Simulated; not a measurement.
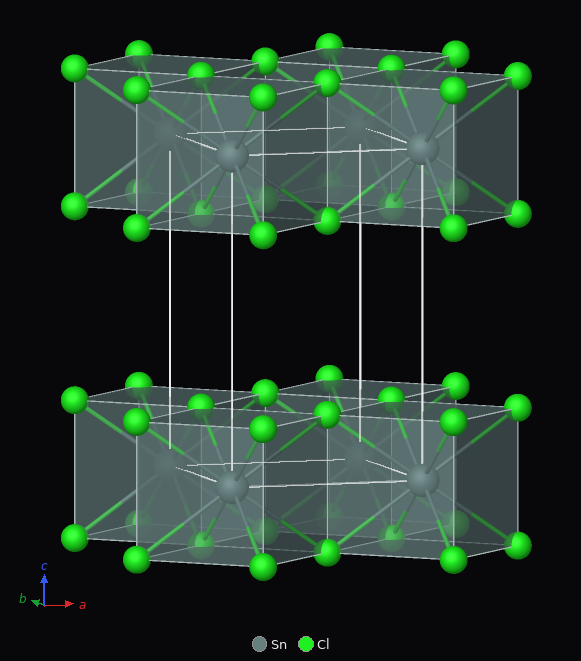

A polyhedral rendering, viewed slightly off an axis. Lines trace the edges of the conventional unit cell. A few atoms beyond the faces are included. Cell: a = 4.49 Å, b = 4.49 Å, c = 7.48 Å, α = 90.00°, β = 90.00°, γ = 90.00°.

Starting structure: a structure type filled with these elements by a generator (whether the compound takes this form wasn't checked). Earlier steps of the study may have refined or changed the cell and positions. It was run through an electronic-structure code as a DFT input.

Give a description of the structure.

The material is SnCl₄. Space group P4/mmm (No. 123), lattice primitive tetragonal. One cell contains 1 Sn, 4 Cl, 5 atoms in all. The polyhedra are SnCl8 cubes; they share edges. Sn is coordinated by eight Cl in a cubic arrangement at about 2.7 Å. Cl is surrounded by two Sn in a bent arrangement at about 2.7 Å. The bonds build SnCl4 layers parallel to (001).

Setup: DFT PBE, scalar-relativistic, plane waves, PAW; 420 eV cutoff, k-grid 8×8×6, Gaussian smearing of 0.1 eV, no spin polarisation.

Is it conducting or gapped at this level?

A metal: bands cross the Fermi level.

How charged are the atoms, by the Bader scheme?

Sn +1.78 e; Cl -0.45 e.

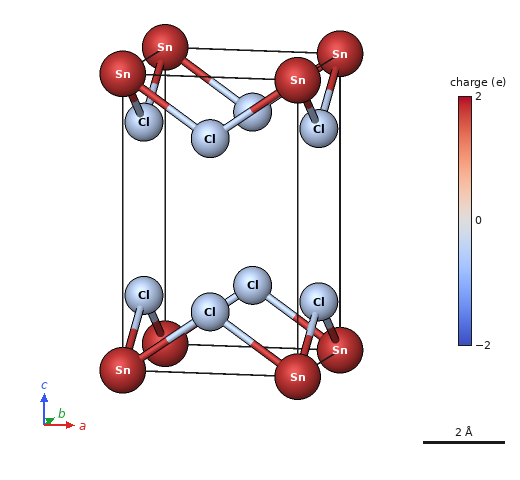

The atoms coloured by those charges. The run's cell of 5 atoms is drawn.

Does this geometry sit at a stationary point of the energy?

Yes. All forces vanish to within 0.01 eV/Å. The pressure is 0.0 GPa, close to zero.

Cost: the PBE single point behind this (5 atoms in its input) needed 48 s (wall time) on one thread of Intel Xeon Platinum 8488C (Sapphire Rapids), with a peak memory of 0.67 GiB. Launch command: `dft run input.yaml --threads 1 --pin off --max-ram 2048MiB --backend cpu --events-out ev --progress --plain --runs-dir out`. The host was shared, and the program was a development build.
